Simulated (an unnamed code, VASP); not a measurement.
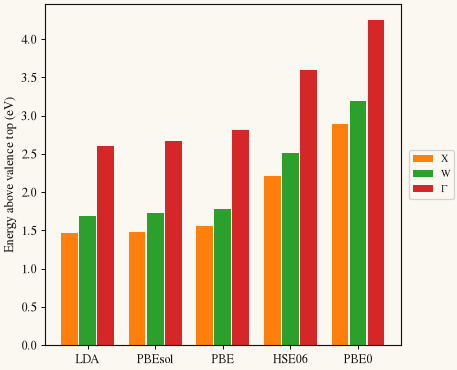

Lowest conduction level at each named k point, counted from the valence-band top at X, by several methods on one cell of zincblende LuSb, space group F-43m, 2 atoms in the primitive cell, relaxed with r2SCAN; cubic a = 6.804 Å. All runs are without spin-orbit coupling and carry no moments.

### Does HSE06 shift these levels rigidly from PBE?

The shifts are +0.66 eV at X, +0.73 eV at W and +0.79 eV at Γ, and at points that aren't plotted +0.85 eV (L) and +0.72 eV (K): over the named points that both runs hold, a spread of 0.19 eV on a mean of 0.75 eV, so one shift describes them only roughly.

### How do the methods rank at X?

From low to high: LDA 1.46, PBEsol 1.48, PBE 1.55, HSE06 2.21, PBE0 2.89 eV. Too close to rank are LDA against PBEsol (different programs, potentials and cutoffs) and PBEsol against PBE (different programs, potentials and cutoffs).

### Do the methods agree on which of these conduction levels is lowest?

Yes: all put it at X.

```csv
method,program,X (eV),W (eV),Γ (eV)
LDA,unnamed code,1.46,1.68,2.60
PBEsol,VASP,1.48,1.72,2.67
PBE,unnamed code,1.55,1.78,2.81
HSE06,unnamed code,2.21,2.51,3.60
PBE0,unnamed code,2.89,3.19,4.25
```

Settings. LDA: unnamed-code PAW set, 6×6×6 k mesh, 420 eV cutoff, fixed occupations (unnamed code). PBEsol: VASP PAW recommended PBE set, 6×6×6 k mesh, 520 eV cutoff, Gaussian smearing of 0.01 eV (VASP). PBE: unnamed-code PAW set, 6×6×6 k mesh, 420 eV cutoff, Fermi-Dirac smearing of 0.02 eV (unnamed code). HSE06: unnamed-code PAW set, 4×4×4 k mesh, 420 eV cutoff, fixed occupations (unnamed code). PBE0: unnamed-code PAW set, 4×4×4 k mesh, 420 eV cutoff, fixed occupations (unnamed code).

These are five of the 7 methods that were run on this cell. The runs come from different programs and meshes, which adds differences of its own. Spin-orbit coupling is left out, which matters for Lu and Sb. The cell was built by a generator and needn't be a form met in nature. LDA, PBEsol, HSE06 and PBE0: the PAW data sets were made with another functional. LDA, GGA and most meta-GGA functionals understate gaps. LDA and PBE: semilocal functionals put the filled 4f levels of Lu too high. HSE06 and PBE0: the k mesh is thin for exact exchange.

Wall times: LDA single point in the unnamed code, 3.5 s on 2 threads; PBE band structure in the unnamed code, 5.2 s on 2 threads; PBE0 single point in the unnamed code, 53 s on 2 threads; HSE06 single point in the unnamed code, 54 s on 2 threads. They ran on Arm Neoverse V1 or Intel Xeon Platinum 8488C. The times give a sense of scale, and aren't a controlled comparison. The hosts were shared, so the times are rough. The unnamed code was a development build.
